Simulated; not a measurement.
Geometry relaxation of HfN (part 3 of 3)

The same run, continued: HfN (P6₃/mmc, 4 atoms in the cell); DFT, PBE, PAW with the program's default frozen-core files, scalar-relativistic, no spin polarisation; cutoff 420 eV, 10×10×6 k-mesh, Fermi–Dirac smearing of 0.05 eV. The structure was built on a prototype by a generator; it need not be a known phase. It belongs to a series of runs on one base structure; here: cell relaxed at zero pressure.

Geometry of the input (Å; fractional positions):
```
3.7963  0.0000  0.0000
-1.8982  3.2877  0.0000
0.0000  0.0000  5.8843
Hf 0.0000  0.0000  0.0000
Hf 0.0000  0.0000  0.5000
N  0.3333  0.6667  0.2500
N  0.6667  0.3333  0.7500
```

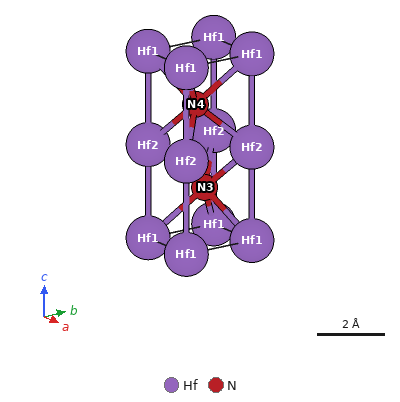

*The geometry at step 6 of the log (ball-and-stick view of the cell of the calculation, seen slightly off an axis; atoms are numbered from 1 in the order of the input).*

**Log, continued**
```
SCF iter   1: F=—  HF=-32215.996025 eV  |F-HF|=—  |Δ(HF+E_count)|=         —  Δρ=1.83e-5  dr2=1.56e-7  ethr=6.61e-9  ⟨swp⟩=4.0  Hψ=13767  notcnv=0
preconditioner: auto → Kerker (q_TF=auto, 2.838 Å⁻¹)  [metal: Δε(μ)=0.091 eV  Ē_g=17.963 eV  σ=0.050 eV  W_gap=0.41  n_scr=22 (ndim 8)  ℏωp=40.4 eV  f_vac=0.000  D(μ)=1.52/eV (n_scr^D=10)]
SCF iter   2: F=—  HF=-32215.996070 eV  |F-HF|=—  |Δ(HF+E_count)|=   4.46e-5  Δρ=9.79e-6  dr2=4.76e-8  ethr=2.52e-10  ⟨swp⟩=2.4  Hψ=3928  notcnv=0
SCF iter   3: F=—  HF=-32215.996070 eV  |F-HF|=—  |Δ(HF+E_count)|=   9.64e-9  Δρ=7.11e-6  dr2=2.95e-8  ethr=7.68e-11  ⟨swp⟩=2.0  Hψ=2933  notcnv=0
SCF iter   4: F=—  HF=-32215.996070 eV  |F-HF|=—  |Δ(HF+E_count)|=   3.02e-9  Δρ=1.74e-6  dr2=1.92e-9  ethr=4.75e-11  ⟨swp⟩=2.0  Hψ=3832  notcnv=0
SCF iter   5: F=—  HF=-32215.996070 eV  |F-HF|=—  |Δ(HF+E_count)|=  4.73e-11  Δρ=5.54e-7  dr2=1.23e-10  ethr=3.10e-12  ⟨swp⟩=2.0  Hψ=3422  notcnv=0
SCF iter   6: F=-32215.996070 eV  HF=-32215.996070 eV  |F-HF|=1.82e-11  |Δ(HF+E_count)|=  6.18e-11  Δρ=1.86e-7  dr2=1.40e-11  ethr=1.00e-12  ⟨swp⟩=6.1  Hψ=10271  notcnv=0
SCF 11 converged in 6 iterations: F = -32215.996070 eV  dr2 = 1.40e-11
relax step  11: F+E_penalty+E_count = -32215.99606957 eV  Δ(F+E_penalty+E_count) = +2.039e-4 eV  max|allowed force component| = 1.480e-16 eV/Å  Δτ_max = 0.0000 Å  P = +0.002 GPa  Ω = 48.956 Å³  stress off target by 3.05e-3 GPa  SCF on the basis re-selected at this cell (its energy is not comparable with the rows above)  (6 SCF iters)
basis re-selected at this cell: Δ(F+E_penalty+E_count) = +2.039e-4 eV, ΔP = -0.004 GPa vs the last step (what re-selecting the basis moved, of the pressure what is left beyond the Pulay correction that the steps carried, after the strain that the cell walked since its last selection, with what the two solves' SCF thresholds leave and, on support functions, any second-order correction that the steps lacked; it is no measure of the basis error at this ecutwfc). This SCF's stress stands 3.05e-3 GPa from its target on what of the cell is left free (relax.cell.stress_tol is 5.00e-2 GPa) and its largest allowed force component is 1.48e-16 eV/Å (relax.f_tol is 5.00e-3 eV/Å): within both
SCF converged after 6 iterations
Free energy (F): -32215.996070 eV
Harris-Foulkes:  -32215.996070 eV  (|F-HF|=1.82e-11)
Internal energy: -32215.983231 eV  (E = F + TS)
E sigma→0 (E₀):  -32215.989650 eV
Entropy (-TS):   -0.012838 eV (-3.210 meV/atom)
Fermi energy:    22.093055 eV
--- Per-component energies (eV) ---
  E_band       = 271.769593
  E_kinetic    = 1111.166743
  E_local      = -9955.324412  (includes V_loc(G=0)·N_el)
  E_nonlocal   = -2397.341549
  E_hartree    = 4696.322109
  E_xc         = -722.338171
  E_vxc        = -688.330382  (∫ρ·V_xc dr)
  E_paw        = -14109.180215  (= ΣΔE_a)
  E_vpaw       = 2808.954878  (= ΣTr[D̂ρ^β])
  E_aug_tail   = 0.000185  (compensation charges beyond the density's cutoff)
  E_ewald      = -10839.287921
  E_smearing   = -0.012838  (= −TS)
  E_closure    = 0.000000  (closes the sum)
  Σ components = -32215.996070   (vs F -32215.996070, Δ=0.00e0)
--- Forces (eV/Å), atoms counted from 1 ---
  atom   1  Hf     0.00000000     0.00000000     0.00000000
  atom   2  Hf     0.00000000     0.00000000    -0.00000000
  atom   3  N      0.00000000     0.00000000    -0.00000000
  atom   4  N     -0.00000000    -0.00000000     0.00000000
  max |Σ_I F_I| component: 3.70e-17 eV/Å
--- Stress (GPa, compression-positive) ---
        0.003049       0.000000      -0.000000
        0.000000       0.003049       0.000000
       -0.000000       0.000000       0.000349
  P = ⅓ Tr σ = 0.0021 GPa (0.021 kbar)
--- Band table (eV; the first three rows and the last of 56) ---
  k-point 0: bands = ["-40.4779", "-40.3922", "-9.8858", "-8.9785", "-8.9785", "-8.8460", "-8.8460", "-8.5687", "5.3356", "7.4264", "9.5586", "9.6034", "9.6120", "9.6120", "9.6744", "9.6744", "9.6758", "9.6770", "9.6844", "9.6844", "9.7477", "9.7652", "9.7652", "9.7880", "13.8743", "17.0708", "17.0708", "19.2546", "19.2648", "19.8314", "19.8314", "22.9234", "22.9234", "22.9293", "22.9293", "23.9817", "26.8816", "27.1027"]
  k-point 1: bands = ["-40.4722", "-40.3980", "-9.8056", "-8.9697", "-8.9697", "-8.8550", "-8.8550", "-8.6664", "5.4666", "7.2698", "9.5601", "9.6035", "9.6162", "9.6162", "9.6703", "9.6703", "9.6759", "9.6769", "9.6890", "9.6890", "9.7387", "9.7532", "9.7589", "9.7589", "14.1664", "17.1926", "17.1926", "18.2566", "19.4885", "19.4885", "20.2120", "23.0566", "23.0566", "23.2804", "23.2804", "24.3756", "26.0719", "27.1509"]
  k-point 2: bands = ["-40.4566", "-40.4137", "-9.5813", "-8.9457", "-8.9457", "-8.9252", "-8.8795", "-8.8795", "5.8268", "6.8588", "9.5661", "9.5974", "9.6276", "9.6276", "9.6589", "9.6589", "9.6761", "9.6767", "9.7022", "9.7022", "9.7048", "9.7174", "9.7424", "9.7424", "14.9305", "17.1244", "17.5472", "17.5472", "18.7959", "18.7959", "21.3806", "23.4170", "23.4170", "23.8277", "23.8277", "24.5693", "25.3104", "26.7804"]
  k-point 55: bands = ["-40.3845", "-40.3845", "-9.4855", "-9.4855", "-9.3423", "-9.3423", "-9.0771", "-9.0771", "7.0566", "7.0566", "9.5968", "9.5968", "9.6474", "9.6474", "9.6615", "9.6615", "9.6868", "9.6868", "9.6978", "9.6978", "9.7299", "9.7299", "9.7760", "9.7760", "15.8481", "15.8481", "16.7018", "16.7018", "17.4218", "17.4218", "22.7547", "22.7547", "24.7776", "24.7776", "25.8842", "25.8842", "27.2167", "27.2167"]
--- Relaxed structure (9 steps of the walk, 9 accepted, 2 SCFs on fresh bases) ---
  F+E_penalty+E_count = -32215.99606957 eV   max|allowed force component| = 1.480e-16 eV/Å   (the final SCF, on the basis selected at the relaxed cell)
  cell:  # Å, volume = 48.9565 Å³
    - [3.1579986764331816, -2.4013499156953476e-11, 3.2590159150441664e-33]
    - [-1.5789993381957945, 2.734907078920776, -1.931906947546736e-33]
    - [5.4122942874612025e-33, 9.020490479102004e-34, 5.668337992420582]
  atoms:
    - { symbol: Hf, position: [-7.833440737480822e-34, -2.110153629863209e-34, -2.1905110748817253e-35] }
    - { symbol: Hf, position: [-1.0595013774483505e-33, 1.0095023780139428e-34, 0.5] }
    - { symbol: N, position: [0.3333333333333333, 0.6666666666666664, 0.25] }
    - { symbol: N, position: [0.6666666666666666, 0.3333333333333332, 0.75] }
```

**File rho_z.tsv**
```
# z_ang	rho[e/angstrom^3]
# format = dft-planar-average/11
# lattice	3.157998676	-0.000000000	0.000000000
# lattice	-1.578999338	2.734907079	-0.000000000
# lattice	0.000000000	0.000000000	5.668337992
# sites	4
# site	72	-0.000000000	-0.000000000	-0.000000000
# site	72	-0.000000000	0.000000000	2.834168996
# site	7	0.000000000	1.823271386	1.417084498
# site	7	1.578999338	0.911635693	4.251253494
0.000000	3.158657e0
0.141708	2.910772e0
0.283417	2.288784e0
0.425125	1.566283e0
0.566834	9.857977e-1
0.708542	6.465144e-1
0.850251	5.225390e-1
0.991959	5.376666e-1
1.133668	6.089904e-1
1.275376	6.709172e-1
1.417084	6.934282e-1
1.558793	6.709172e-1
1.700501	6.089904e-1
1.842210	5.376666e-1
1.983918	5.225390e-1
2.125627	6.465144e-1
2.267335	9.857977e-1
2.409044	1.566283e0
2.550752	2.288784e0
2.692461	2.910772e0
2.834169	3.158657e0
2.975877	2.910772e0
3.117586	2.288784e0
3.259294	1.566283e0
3.401003	9.857977e-1
3.542711	6.465144e-1
3.684420	5.225390e-1
3.826128	5.376666e-1
3.967837	6.089904e-1
4.109545	6.709172e-1
4.251253	6.934282e-1
4.392962	6.709172e-1
4.534670	6.089904e-1
4.676379	5.376666e-1
4.818087	5.225390e-1
4.959796	6.465144e-1
5.101504	9.857977e-1
5.243213	1.566283e0
5.384921	2.288784e0
5.526630	2.910772e0
```

**File v_z.tsv**
```
# z_ang	v_es[eV]	v_tot[eV]
# format = dft-planar-average/11
# xc	pbe
# density_cutoff_ev	1680
# datasets	Hf=:simpson_from_first_knot:soft	N=:simpson_from_first_knot:soft
# lattice	3.157998676	-0.000000000	0.000000000
# lattice	-1.578999338	2.734907079	-0.000000000
# lattice	0.000000000	0.000000000	5.668337992
# sites	4
# site	72	-0.000000000	-0.000000000	-0.000000000
# site	72	-0.000000000	0.000000000	2.834168996
# site	7	0.000000000	1.823271386	1.417084498
# site	7	1.578999338	0.911635693	4.251253494
0.000000	6.874483e0	-7.805127e0
0.141708	7.129392e0	-7.294618e0
0.283417	7.966768e0	-5.789338e0
0.425125	9.479208e0	-3.442028e0
0.566834	1.166444e1	-5.546036e-1
0.708542	1.396950e1	2.177231e0
0.850251	1.536655e1	3.719773e0
0.991959	1.551346e1	3.783713e0
1.133668	1.485527e1	2.906845e0
1.275376	1.412265e1	1.958599e0
1.417084	1.382261e1	1.580299e0
1.558793	1.412265e1	1.958599e0
1.700501	1.485527e1	2.906845e0
1.842210	1.551346e1	3.783713e0
1.983918	1.536655e1	3.719773e0
2.125627	1.396950e1	2.177231e0
2.267335	1.166444e1	-5.546036e-1
2.409044	9.479208e0	-3.442028e0
2.550752	7.966768e0	-5.789338e0
2.692461	7.129392e0	-7.294618e0
2.834169	6.874483e0	-7.805127e0
2.975877	7.129392e0	-7.294618e0
3.117586	7.966768e0	-5.789338e0
3.259294	9.479208e0	-3.442028e0
3.401003	1.166444e1	-5.546036e-1
3.542711	1.396950e1	2.177231e0
3.684420	1.536655e1	3.719773e0
3.826128	1.551346e1	3.783713e0
3.967837	1.485527e1	2.906845e0
4.109545	1.412265e1	1.958599e0
4.251253	1.382261e1	1.580299e0
4.392962	1.412265e1	1.958599e0
4.534670	1.485527e1	2.906845e0
4.676379	1.551346e1	3.783713e0
4.818087	1.536655e1	3.719773e0
4.959796	1.396950e1	2.177231e0
5.101504	1.166444e1	-5.546036e-1
5.243213	9.479208e0	-3.442028e0
5.384921	7.966768e0	-5.789338e0
5.526630	7.129392e0	-7.294618e0
```

**Trajectory as extended XYZ (Å, eV, eV/Å), 11 frames, from step=1 to step=11**
```
4
Lattice="3.7963 0.0000 0.0000 -1.8982 3.2877 0.0000 0.0000 0.0000 5.8843" Properties=species:S:1:pos:R:3:forces:R:3 step=1 energy=-32211.50641 pressure_GPa=-36.79
Hf    0.0000    0.0000    0.0000    0.0000   0.0000   0.0000
Hf    0.0000    0.0000    2.9422    0.0000   0.0000   0.0000
N     0.0000    2.1918    1.4711    0.0000   0.0000   0.0000
N     1.8982    1.0959    4.4132    0.0000   0.0000   0.0000
4
Lattice="3.6086 0.0000 0.0000 -1.8043 3.1252 0.0000 0.0000 0.0000 5.6860" Properties=species:S:1:pos:R:3:forces:R:3 step=2 energy=-32213.63630 pressure_GPa=-32.36
Hf    0.0000    0.0000    0.0000    0.0000   0.0000   0.0000
Hf    0.0000    0.0000    2.8430    0.0000   0.0000   0.0000
N     0.0000    2.0834    1.4215    0.0000   0.0000   0.0000
N     1.8043    1.0417    4.2645    0.0000   0.0000   0.0000
4
Lattice="3.4204 0.0000 0.0000 -1.7102 2.9621 0.0000 0.0000 0.0000 5.5802" Properties=species:S:1:pos:R:3:forces:R:3 step=3 energy=-32215.14455 pressure_GPa=-22.15
Hf    0.0000    0.0000    0.0000    0.0000   0.0000   0.0000
Hf    0.0000    0.0000    2.7901    0.0000   0.0000   0.0000
N     0.0000    1.9747    1.3951    0.0000   0.0000   0.0000
N     1.7102    0.9874    4.1852    0.0000   0.0000   0.0000
4
Lattice="3.2319 0.0000 0.0000 -1.6160 2.7989 0.0000 0.0000 0.0000 5.5786" Properties=species:S:1:pos:R:3:forces:R:3 step=4 energy=-32215.92543 pressure_GPa=-5.32
Hf    0.0000    0.0000    0.0000    0.0000   0.0000   0.0000
Hf    0.0000    0.0000    2.7893    0.0000   0.0000   0.0000
N     0.0000    1.8659    1.3946    0.0000   0.0000   0.0000
N     1.6160    0.9330    4.1839    0.0000   0.0000   0.0000
4
Lattice="3.1066 0.0000 0.0000 -1.5533 2.6904 0.0000 0.0000 0.0000 5.7831" Properties=species:S:1:pos:R:3:forces:R:3 step=5 energy=-32215.95825 pressure_GPa=2.66
Hf    0.0000    0.0000    0.0000    0.0000   0.0000   0.0000
Hf    0.0000    0.0000    2.8915    0.0000   0.0000   0.0000
N     0.0000    1.7936    1.4458    0.0000   0.0000   0.0000
N     1.5533    0.8968    4.3373    0.0000   0.0000   0.0000
4
Lattice="3.1539 0.0000 0.0000 -1.5770 2.7314 0.0000 0.0000 0.0000 5.6867" Properties=species:S:1:pos:R:3:forces:R:3 step=6 energy=-32216.00634 pressure_GPa=0.07
Hf    0.0000    0.0000    0.0000    0.0000   0.0000   0.0000
Hf    0.0000    0.0000    2.8434    0.0000   0.0000   0.0000
N     0.0000    1.8209    1.4217    0.0000   0.0000   0.0000
N     1.5770    0.9105    4.2651    0.0000   0.0000   0.0000
4
Lattice="3.1602 0.0000 0.0000 -1.5801 2.7368 0.0000 0.0000 0.0000 5.6675" Properties=species:S:1:pos:R:3:forces:R:3 step=7 energy=-32216.00709 pressure_GPa=0.07
Hf    0.0000    0.0000    0.0000    0.0000   0.0000   0.0000
Hf    0.0000    0.0000    2.8338    0.0000   0.0000   0.0000
N     0.0000    1.8245    1.4169    0.0000   0.0000   0.0000
N     1.5801    0.9123    4.2507    0.0000   0.0000   0.0000
4
Lattice="3.1598 0.0000 0.0000 -1.5799 2.7364 0.0000 0.0000 0.0000 5.6702" Properties=species:S:1:pos:R:3:forces:R:3 step=8 energy=-32216.00708 pressure_GPa=0.00
Hf    0.0000    0.0000    0.0000    0.0000   0.0000   0.0000
Hf    0.0000    0.0000    2.8351    0.0000   0.0000   0.0000
N     0.0000    1.8243    1.4176    0.0000   0.0000   0.0000
N     1.5799    0.9121    4.2527    0.0000   0.0000   0.0000
4
Lattice="3.1598 0.0000 0.0000 -1.5799 2.7364 0.0000 0.0000 0.0000 5.6702" Properties=species:S:1:pos:R:3:forces:R:3 step=9 energy=-32215.99601 pressure_GPa=-0.34
Hf    0.0000    0.0000    0.0000    0.0000   0.0000   0.0000
Hf    0.0000    0.0000    2.8351    0.0000   0.0000   0.0000
N     0.0000    1.8243    1.4176    0.0000   0.0000   0.0000
N     1.5799    0.9121    4.2527    0.0000   0.0000   0.0000
4
Lattice="3.1580 0.0000 0.0000 -1.5790 2.7349 0.0000 0.0000 0.0000 5.6683" Properties=species:S:1:pos:R:3:forces:R:3 step=10 energy=-32215.99627 pressure_GPa=0.01
Hf    0.0000    0.0000    0.0000    0.0000   0.0000   0.0000
Hf    0.0000    0.0000    2.8342    0.0000   0.0000   0.0000
N     0.0000    1.8233    1.4171    0.0000   0.0000   0.0000
N     1.5790    0.9116    4.2513    0.0000   0.0000   0.0000
4
Lattice="3.1580 0.0000 0.0000 -1.5790 2.7349 0.0000 0.0000 0.0000 5.6683" Properties=species:S:1:pos:R:3:forces:R:3 step=11 energy=-32215.99607 pressure_GPa=0.00
Hf    0.0000    0.0000    0.0000    0.0000   0.0000   0.0000
Hf    0.0000    0.0000    2.8342    0.0000   0.0000   0.0000
N     0.0000    1.8233    1.4171    0.0000   0.0000   0.0000
N     1.5790    0.9116    4.2513    0.0000   0.0000   0.0000
```

**Results in brief**

| quantity | value |
| --- | --- |
| outcome | converged |
| space group (tolerance 0.01 Å) | P6₃/mmc (194) |
| electrons treated | 62 |
| free energy | −32215.9961 eV |
| Fermi energy | 22.093 eV |
| pressure | 0.00 GPa |
| final volume | 48.96 Å³ |
| largest force (length of the vector) at the end | under 0.001 eV/Å |
| final cell | a = 3.158 Å, b = 3.158 Å, c = 5.668 Å, α = 90.00°, β = 90.00°, γ = 120.00° |
| hardware | 1 thread of Intel Xeon (Sapphire Rapids), 64 GiB of memory available, shared host |
| wall time | 58 s |
| peak memory | 0.49 GiB |

**Notes**

Spin–orbit coupling is left out, which matters for Hf.
